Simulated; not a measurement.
System: LaO, space group Fm-3m (No. 225) (one of a set of cubic test structures, which need not be the stable phase).

Method: equation of state of a cubic crystal from periodic Kohn-Sham density functional theory without spin, third-order Birch-Murnaghan fit to the free energies; pressure corrected for the finite basis (development build). Level: PBE.

structure type rock salt; atoms in cell 2; space group number 225; lattice centring face-centred primitive; k mesh 12×12×12; occupation method Fermi–Dirac; occupation width 0.06123 eV; wave cutoff 420 eV; datasets soft-1 PAW; density tolerance 1e−07 eV; bands 13; density cutoff ratio 4; search for lower states default.

Predict the energy above the lowest point and pressure against volume. The volume takes the values 16.18, 16.53, 16.87, 17.21, 17.56, 17.90, 18.25 Å³/atom.

A third-order Birch–Murnaghan fit gives V0 = 17.21 Å³/atom, B0 = 125 GPa and B′ = 4.5. The energy above the lowest point is 26.7 meV/atom at volume 16.18 Å³/atom and 21.9 meV/atom at 18.25 Å³/atom; the lowest computed point is at volume 17.21 Å³/atom (0.0 meV/atom). The pressure falls from 8.8 GPa at volume 16.18 Å³/atom to −6.4 GPa at 18.25 Å³/atom, and changes sign near 17.21 Å³/atom.

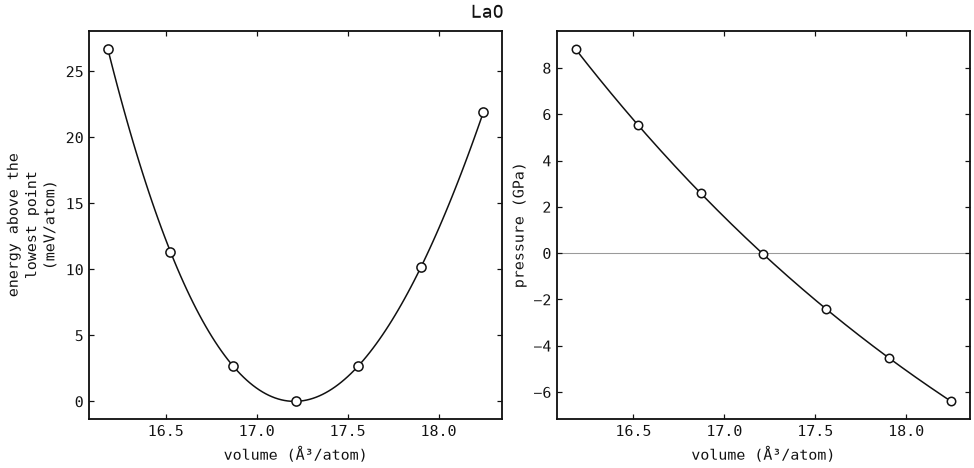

Limits of the calculation: modest k-mesh, values are not fully converged in k.
